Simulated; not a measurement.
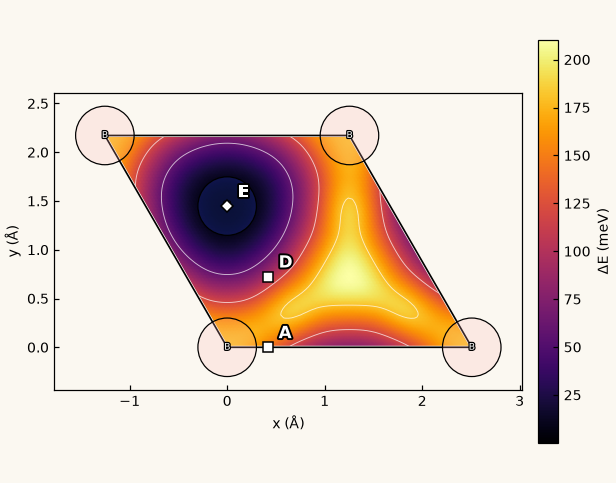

Cl on a two-dimensional sheet of BN of the honeycomb type (8 atoms of substrate and one adsorbate in a 2 × 2 cell). Cl is moved over the surface cell; relaxed at each place: the height of the adsorbate's atoms; substrate rigid; the origin of the map has the adsorbate above B1. Places are given modulo a cell vector. The map is drawn in real space over the plane of the surface. The grid has 6 × 6 points; 10 points were computed and 26 follow by symmetry. Places are given in fractions of the 1 × 1 surface cell. Energies are in meV, from the lowest grid point. Computed with DFT PBE+D3(BJ), scalar-relativistic, plane waves, PAW. Settings: cutoff 420 eV, k-mesh 6×6×1, gaussian smearing 0.05 eV, spin-polarised.

In the figure: a smooth colour map with a few white contour lines, labelled circles for the atoms of the top layer, the outline of one cell of the plane, lettered points. Between grid points the surface is interpolated.

Question: What kind of point is each of D, E: minimum, saddle, maximum or slope?

Answer: D: on a slope; E: minimum. (In these two coordinates alone; a stationary point may lie a little off the grid point.)

Question: Rank the lettered points by energy, lowest first.

Answer: E (0 meV), D (96 meV), A (148 meV).

PAW datasets: the set soft_1.

The run behind this (9 atoms in its input) took 26 min (wall time) on one thread of Arm Neoverse V1. Launch command: `dft run input.yaml --threads 1 --pin off --max-ram 3072MiB --backend cpu --events-out ev --progress --plain --runs-dir out`. The host was shared with other jobs. The program was a development build.
